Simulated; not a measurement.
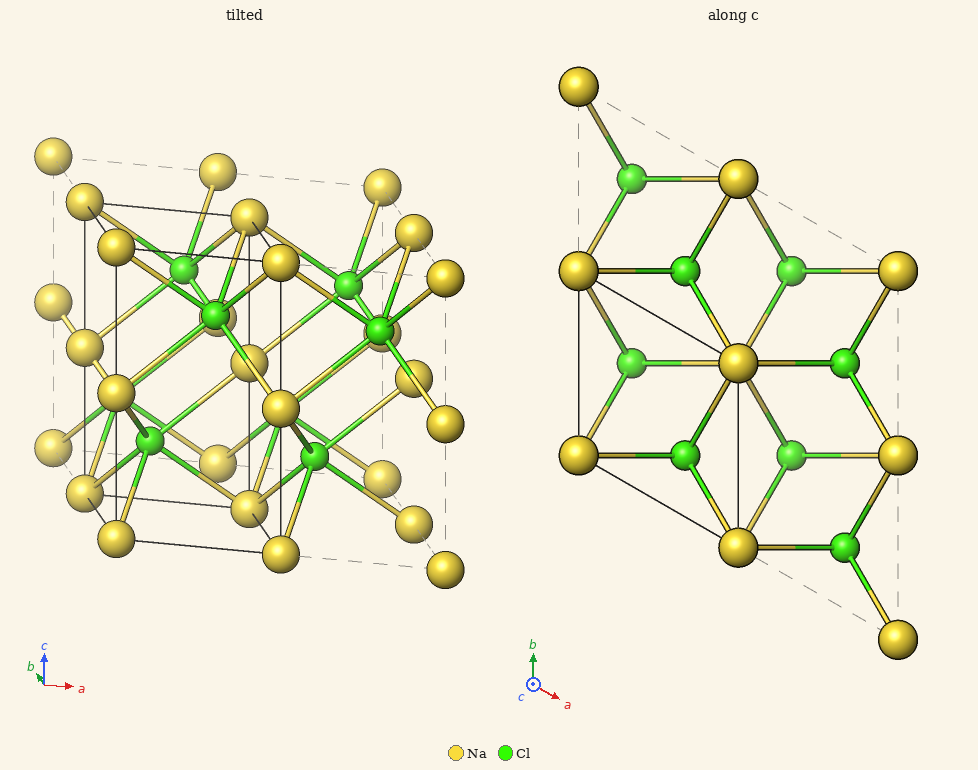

Shown here is a ball-and-stick view of the crystal, taken slightly off an axis and along the c axis. The solid frame is a single simulation cell within a 2×2×1 block.

Full input:
```yaml
crystal:
  lattice:
    - [3.8922714912, 0.0, 0.0]
    - [-1.9461357456, 3.3708059898, 0.0]
    - [0.0, 0.0, 6.7368163433]
  atoms:
    - { symbol: Na, position: [0.0, 0.0, 0.0] }
    - { symbol: Na, position: [0.0, 0.0, 0.5] }
    - { symbol: Cl, position: [0.3333333333, 0.6666666667, 0.25] }
    - { symbol: Cl, position: [0.6666666667, 0.3333333333, 0.75] }
kpoints:
  mp_grid: { grid: [6, 6, 2] }
hamiltonian:
  xc: pbe
scf:
  occupations: { method: fixed }
gw:
  n_empty_bands: 263
  ecut_chi: 120
  qp_bands: [v2, c2]
  qp_kpoints: band_edges
  screening: { model: contour_deformation }
```
Run as:
```sh
dft run input.yaml --threads 2 --pin off --max-ram 2211MiB --backend cpu --events-out ev --progress --plain --runs-dir out
```

Level of theory: G0W0 on PBE, plane waves, PAW. Settings were a 420 eV plane-wave basis, k-grid 6×6×2, no spin polarisation.

Does it come out as a metal, or with a gap?

An insulator with a GW gap of 7.77 eV on the k-mesh; by the Kohn–Sham levels that the GW step starts from, with a gap of 5.07 eV, direct.

Starting structure: a structure type filled with these elements by a generator (whether the compound takes this form wasn't checked). Earlier steps of the study may have refined or changed the cell and positions. It went into a calculation with the program.

The run behind this (4 atoms in its input) needed 2.1 min (wall time) on 2 threads of Arm Neoverse V1. The host was shared, so the time is rough. The program was a development build.
